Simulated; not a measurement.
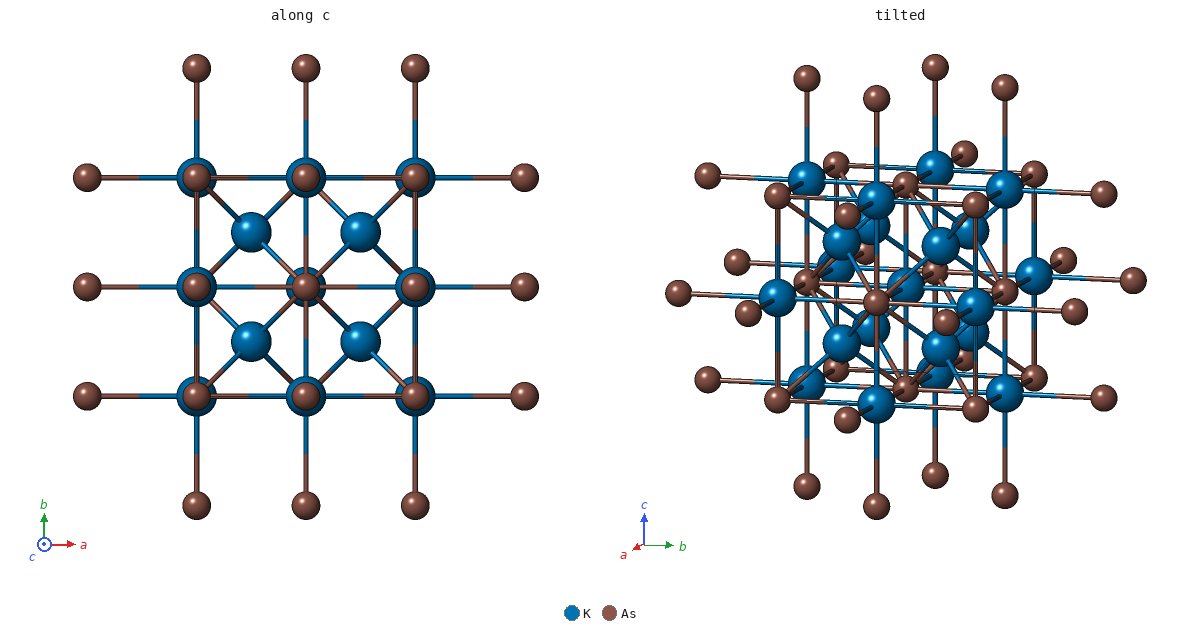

A ball-and-stick rendering, viewed along the c axis and slightly off an axis. Lines trace the edges of the conventional unit cell. Some atoms of the next cells are drawn as well.

K$_{3}$As, space group Fm-3m (No. 225), a = 8.05 Å, b = 8.05 Å, c = 8.05 Å, α = 90.00°, β = 90.00°, γ = 90.00°.

The numbers come from an electronic-structure code, DFT, r2SCAN, plane waves, PAW, using a cutoff energy of 500 eV, k-points about 0.23 Å⁻¹ apart, no spin polarisation.

### How large a gap does the method give, if there is one?

A semiconductor at this level, with a gap of 1.19 eV, indirect; the smallest direct gap is 1.23 eV.

### Under what pressure is the structure?

The computed pressure is 0.0 GPa, close to zero.

Its origin is a structure type filled with these elements by a generator (whether the compound takes this form wasn't checked). Earlier steps of the study may have refined or changed the cell and positions. It was run through an electronic-structure code as a DFT input.

Run time: the r2SCAN single point behind this (4 atoms in its input) took 7.8 s of wall time on 2 threads of Intel Xeon Platinum 8488C (Sapphire Rapids). The host was shared with other jobs. The program was a development build.
